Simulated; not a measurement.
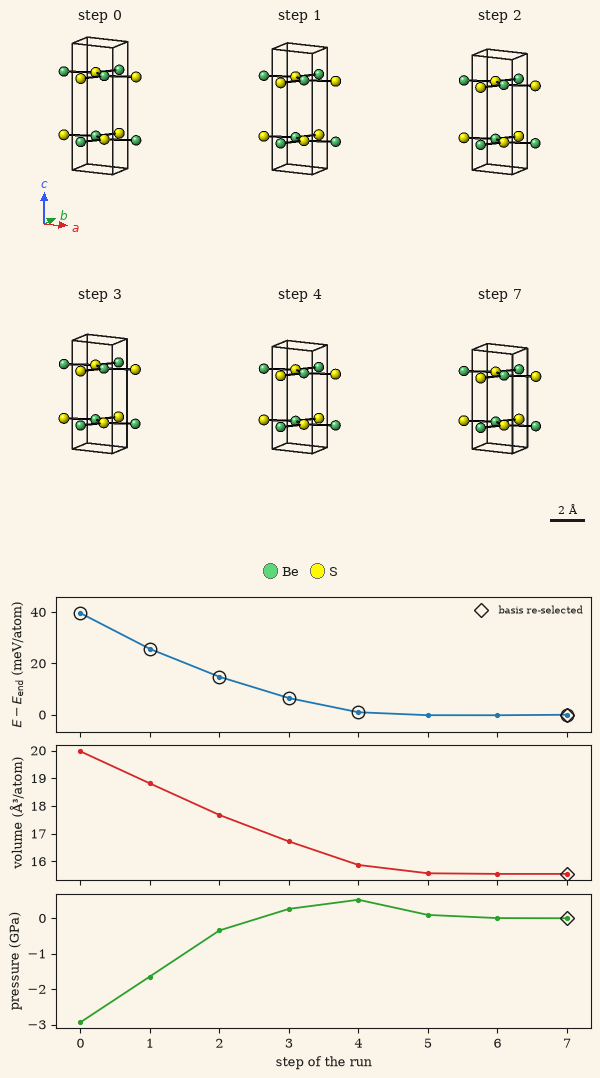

Frames of a relaxation of a crystal of BeS (built on the h-MgO (five-fold) type), marked on the history of the run. Style: ball-and-stick. Shown: the cell of the calculation, slightly off an axis.

All numbers below come from DFT, LDA, plane waves, PAW. Settings: plane-wave cutoff 420 eV; k-point mesh 12 × 12 × 4; occupations fermi dirac; smearing width 0.02 eV; no spin polarisation; cell and atoms relaxed; force threshold 0.005 eV/Å.

Describe the path.

After 6 accepted moves (7 points after the start) the energy has fallen by 39.6 meV per atom. All forces vanish by symmetry, so only the cell relaxes. The pressure goes from −2.94 to 0.00 GPa. At 1 point the geometry stayed and the basis and grid were re-selected for the new cell (energy shift of 0.2 meV per atom at most each time). The atoms keep their places relative to the cell (all moves are under 0.005 Å). The volume changes by −22.2 %, with a = b 3.460 → 3.448 Å (−0.3 %), c 7.704 → 6.039 Å (−21.6 %). Some distances before and after: Be–S 1.998 → 1.991 Å. The space group stays P6_3/mmc (No. 194). Energy changes below include the shifts from bases selected anew. From step 0 to 1: volume −5.8 %, energy −14.0 meV per atom. From step 1 to 2: volume −6.1 %, energy −10.9 meV per atom. From step 2 to 3: volume −5.4 %, energy −8.3 meV per atom. From step 3 to 4: volume −5.1 %, energy −5.5 meV per atom. From step 4 to 7: volume −2.0 %, energy −1.0 meV per atom.

| step | E − E(0), meV/atom | pressure, GPa | volume, Å³/atom | note |
| --- | --- | --- | --- | --- |
| 0 | 0.00 | -2.94 | 19.973 |  |
| 1 | -13.95 | -1.65 | 18.815 |  |
| 2 | -24.80 | -0.35 | 17.675 |  |
| 3 | -33.10 | 0.26 | 16.720 |  |
| 4 | -38.62 | 0.52 | 15.871 |  |
| 5 | -39.77 | 0.09 | 15.570 |  |
| 6 | -39.79 | 0.00 | 15.548 |  |
| 7 | -39.60 | 0.00 | 15.548 | same geometry, new basis |

Limits of the set-up: without a dispersion correction the spacing of layers or molecules that only dispersion holds together is unreliable.

Run time: the LDA relaxation behind this (4 atoms in its input) took 24 s (wall time) on 2 threads of AMD EPYC (Zen 3), with a peak memory of 0.38 GiB. The command was `dft run input.yaml --threads 2 --pin off --max-ram 2211MiB --backend cpu --events-out ev --progress --plain --runs-dir out`. The host was shared with other jobs. The program was a development build.
